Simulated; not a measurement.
Consider B₂O₃.

```
B O
1.0
     4.36347    0.00000    0.00000
    -2.18173    3.77888    0.00000
     0.00000    0.00000   18.54674
B O
12 18
Direct
  0.66667 0.33333 0.24898
  0.33333 0.66667 0.58231
  0.00000 0.00000 0.91564
  0.33333 0.66667 0.08231
  0.00000 0.00000 0.41564
  0.66667 0.33333 0.74898
  0.00000 0.00000 0.08436
  0.66667 0.33333 0.41769
  0.33333 0.66667 0.75102
  0.33333 0.66667 0.25102
  0.00000 0.00000 0.58436
  0.66667 0.33333 0.91769
  0.28795 0.33333 0.08333
  0.95462 0.66667 0.41667
  0.62129 0.00000 0.75000
  0.04538 0.71205 0.08333
  0.71205 0.04538 0.41667
  0.37871 0.37871 0.75000
  0.37871 0.00000 0.25000
  0.04538 0.33333 0.58333
  0.71205 0.66667 0.91667
  0.00000 0.37871 0.25000
  0.66667 0.71205 0.58333
  0.33333 0.04538 0.91667
  0.62129 0.62129 0.25000
  0.28795 0.95462 0.58333
  0.95462 0.28795 0.91667
  0.66667 0.95462 0.08333
  0.33333 0.28795 0.41667
  0.00000 0.62129 0.75000
```

Space group R-3c; started from the corundum prototype, which need not be the ambient phase.

These are results of an electronic-structure code, DFT, PBE0, plane waves, PAW, not measurements.

Q: What can the converged valence pseudo-density and electron localisation function tell about the bonding?

A: B–O (1.37 Å): ρ is about 2.1 e/Å³ halfway; the ELF peaks at about 0.90 between the atoms, as expected for a shared but strongly polarised pair.

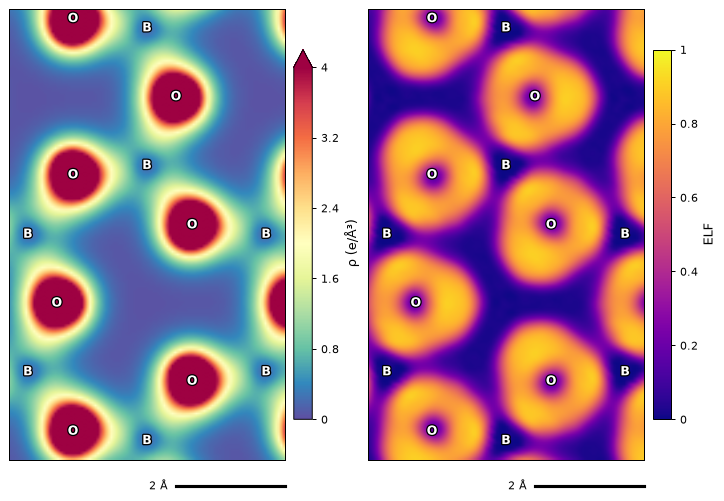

Computed valence pseudo-density and electron localisation function on the (001) plane of the conventional cell, in this order. 

Cost: the PBE0 single point behind this (10 atoms in its input) took 31 s of wall time on one NVIDIA H100 GPU, with 2 threads of AMD EPYC 7R13 (Zen 3). The host was shared, and the program was a development build.
